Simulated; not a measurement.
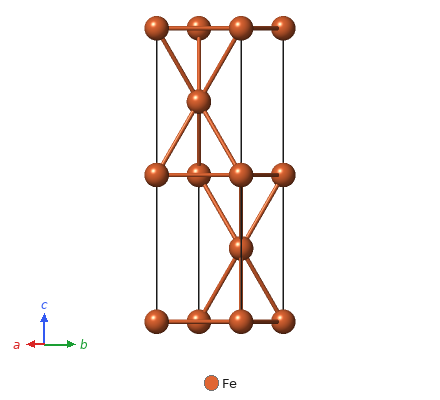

The structure, seen along [210]; the drawing may span several cells.

Given this structure, the input geometry of an electronic-structure calculation (not necessarily at equilibrium); the starting structure was generated, so it need not be a known form of this composition, written in its standard cell:

Space group P6_3/mmc (No. 194). a = 2.551 Å, b = 2.551 Å, c = 8.870 Å, α = 90.00°, β = 90.00°, γ = 120.00°
| atom | site | symmetry | x | y | z |
| --- | --- | --- | --- | --- | --- |
| Fe | 2a | -3m. | 0.0000 | 0.0000 | 0.0000 |
| Fe | 2c | -6m2 | 0.3333 | 0.6667 | 0.2500 |

Question: Predict the [210] zone-axis pattern (200 kV, kinematic, B = 0.5 Å²).

Answer: The spots form a rectangular net whose two shortest vectors correspond to d = 2.22 Å and 1.28 Å, 90.0° apart. They are 0 0 4 and 1 -2 0. The pattern has symmetry 2mm. A glide plane extinguishes reflections such as 1 -2 -1, 1 -2 1, 1 -2 -3; a screw axis and a glide plane both extinguish reflections such as 0 0 1, 0 0 3, 0 0 5; reflections such as 0 0 2, 0 0 6, 1 -2 -2 are allowed by the space group alone, but for these atoms absent or too weak to see.

Strongest reflections with d > 0.80 Å, one of each family (|F|² from tabulated Gaussian fits of the electron scattering factors, times a small damping for the curvature of the Ewald sphere):

```
   hkl  d (Å)  I (strongest = 100)
 0 0 4  2.217                  100
1 -2 0  1.275                   30
 0 0 8  1.109                   21
1 -2 4  1.106                   20
1 -2 8  0.837                    8
```

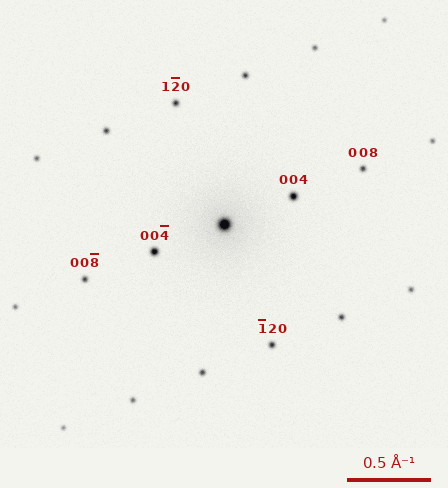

Calculated pattern, seen from the source side with [210] pointing towards the source.

The run behind this (4 atoms in its input) took 11 s of wall time on 2 threads of Intel Xeon 6975P-C (Granite Rapids). Command: `dft run input.yaml --threads 2 --pin off --max-ram 5120MiB --backend cpu --events-out ev --progress --plain --runs-dir out`. The host was shared, and the program was a development build.
